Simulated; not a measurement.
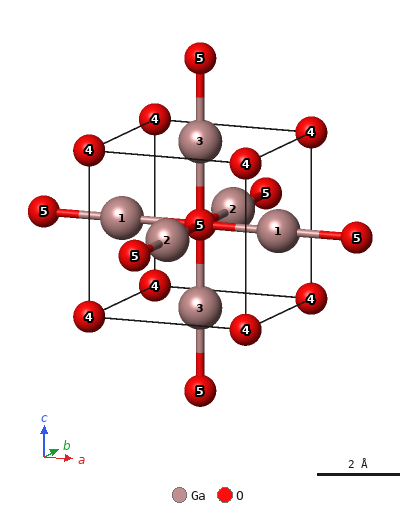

Starting structure of a crystal of Ga$_{3}$O$_{2}$ (a generated structure, set up in Pm-3m) (coarse preliminary run). Style: ball-and-stick. Shown: the cell of the calculation, slightly off an axis.

Computed with an electronic-structure code, DFT PBE, scalar-relativistic, plane waves, PAW.

The input:
```yaml
crystal:
  lattice:
    - [4.14519823, 0.0, 0.0]
    - [0.0, 4.14519823, 0.0]
    - [0.0, 0.0, 4.14519823]
  atoms:
    - { symbol: Ga, position: [0.0, 0.5, 0.5] }
    - { symbol: Ga, position: [0.5, 0.0, 0.5] }
    - { symbol: Ga, position: [0.5, 0.5, 0.0] }
    - { symbol: O, position: [0.0, 0.0, 0.0] }
    - { symbol: O, position: [0.5, 0.5, 0.5] }
basis:
  ecutwfc: 420
kpoints:
  mp_grid: { grid: [4, 4, 4] }
hamiltonian:
  xc: pbe
scf:
  occupations: { method: gaussian, width: 0.1 }
  lower_state_search: "off"
output:
  forces: true
  stress: true
  eigenvalues: true
relax:
  adjacent_minimum: "off"
  f_tol: 0.04
  max_steps: 70
  cell: { stress_tol: 0.4 }
```

Run as
```bash
dft run input.yaml --threads 1 --pin off --max-ram 2560MiB --backend cpu --events-out ev --progress --plain --runs-dir out
```

> Where does the relaxation end?

After 3 accepted moves (5 points after the start) the energy has fallen by 129 meV per atom. All forces vanish by symmetry, so only the cell relaxes. The pressure goes from 15.21 to 0.33 GPa. At 2 points the geometry stayed and the basis and grid were re-selected for the new cell (energy shift of 14.1 meV per atom at most each time). The atoms keep their places relative to the cell (all moves are under 0.005 Å). The drawn cell changes as follows: a = b = c 4.145 → 4.415 Å (+6.5 %); the volume changes by +20.8 %. Near-neighbour distances that change, for instance: Ga1–O5 2.073 → 2.207 Å. The space group stays Pm-3m (No. 221).

History of the run:

```json
{"step": "0", "E − E(0), meV/atom": "0.00", "pressure, GPa": "15.21", "volume, Å³/atom": "14.245", "note": ""}
{"step": "1", "E − E(0), meV/atom": "-100.53", "pressure, GPa": "4.78", "volume, Å³/atom": "15.961", "note": ""}
{"step": "2", "E − E(0), meV/atom": "-112.82", "pressure, GPa": "0.30", "volume, Å³/atom": "16.892", "note": ""}
{"step": "3", "E − E(0), meV/atom": "-126.91", "pressure, GPa": "1.43", "volume, Å³/atom": "16.892", "note": "same geometry, new basis"}
{"step": "4", "E − E(0), meV/atom": "-127.95", "pressure, GPa": "0.32", "volume, Å³/atom": "17.209", "note": ""}
{"step": "5", "E − E(0), meV/atom": "-128.65", "pressure, GPa": "0.33", "volume, Å³/atom": "17.209", "note": "same geometry, new basis"}
```

The structure at the end:

```
Ga O
1.0
     4.41474    0.00000    0.00000
     0.00000    4.41474    0.00000
     0.00000    0.00000    4.41474
Ga O
3 2
Direct
  0.00000 0.50000 0.50000
  0.50000 0.00000 0.50000
  0.50000 0.50000 0.00000
  0.00000 0.00000 0.00000
  0.50000 0.50000 0.50000
```

The end point in the same view:

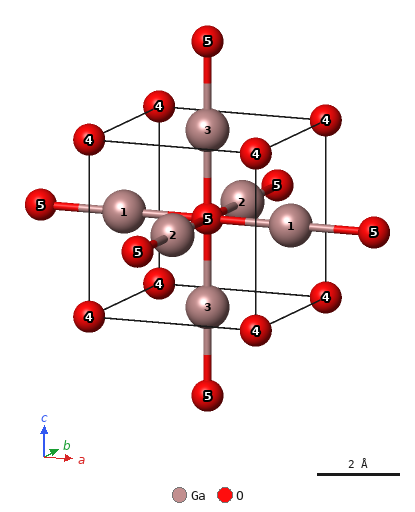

Limits of the set-up: the k-point mesh may be coarse for a cell with partly filled bands.

Timing: the PBE cell relaxation behind this (5 atoms in its input) took 11 s (wall time) on one thread of Intel Xeon Platinum 8259CL (Skylake/Cascade Lake), with a peak memory of 0.39 GiB. The host was shared, so the time is rough. The program was a development build.
